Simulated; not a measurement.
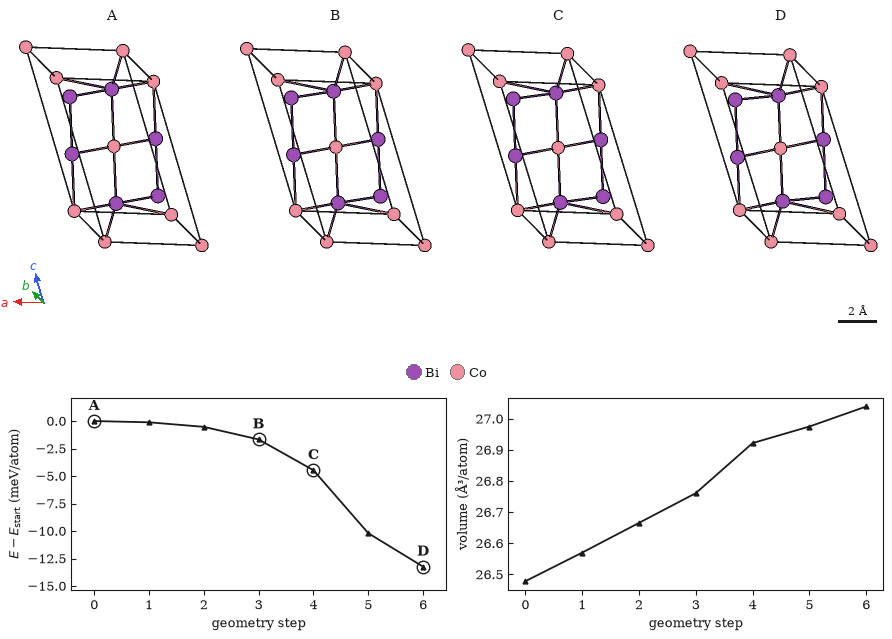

Frames of a relaxation of a crystal of CoBi3 (built on the BiF3 (D0_3) type), marked on the history of the run. The picture is a ball-and-stick view of the reduced cell, seen from a free direction. Lengths and directions refer to the drawn axes.

Case: antiferromagnetic, doubled cell, propagation vector (0, 0, 1/2).

Theory: DFT PBE, scalar-relativistic, plane waves, PAW. Set-up: plane-wave cutoff 420 eV; k-point mesh 10 × 10 × 5; occupations gaussian; smearing width 0.1 eV; collinear spin; cell and atoms relaxed; force threshold 0.01 eV/Å; at most 60 steps.

Describe the path.

The run was cut off at its time limit before it had confirmed the relaxation, so the last structure need not be the relaxed one. The largest moves relative to the cell, 0.13 Å, are those of Bi atoms. Co stays in place. The drawn cell changes as follows: a = b 5.311 → 5.466 Å (+2.9 %), c 9.198 → 8.937 Å (−2.8 %), α 73.2° → 72.2°, β 73.2° → 72.2°; the volume changes by +2.1 %. Near-neighbour distances that change, for instance: Bi–Co 3.252 → 3.004 Å, Bi–Co 3.252 → 3.368 Å, Bi–Bi 3.252 → 3.285 Å. The space group (tolerance 0.01 Å) goes from Fm-3m (No. 225) to R-3m (No. 166). The energy falls by 13.2 meV per atom in 6 geometry steps. Largest force component: 0.0032 eV/Å at the start, 0.11 eV/Å at the end. Pressure: 0.13 GPa at the start and −0.37 GPa at the end. Cost: 12 min on 1 thread of Arm Neoverse V1, on a shared host, peak memory 1.2 GiB. From step 0 to 3: Bi atoms move most (0.03 Å), volume +1.1 %, energy −1.7 meV per atom. From step 3 to 4: Bi atoms move most (0.03 Å), volume +0.6 %, energy −2.8 meV per atom. From step 4 to 6: Bi atoms move most (0.07 Å), volume +0.4 %, energy −8.8 meV per atom.

```tsv
step	E − E(0), meV/atom	largest force component, eV/Å	pressure, GPa	volume, Å³/atom
0	0.00	0.0032	0.13	26.478
1	-0.11	0.0232	-0.04	26.570
2	-0.53	0.0557	-0.19	26.666
3	-1.67	0.0930	-0.28	26.761
4	-4.48	0.1424	-0.42	26.922
5	-10.20	0.1183	-0.36	26.975
6	-13.24	0.1111	-0.37	27.039
```
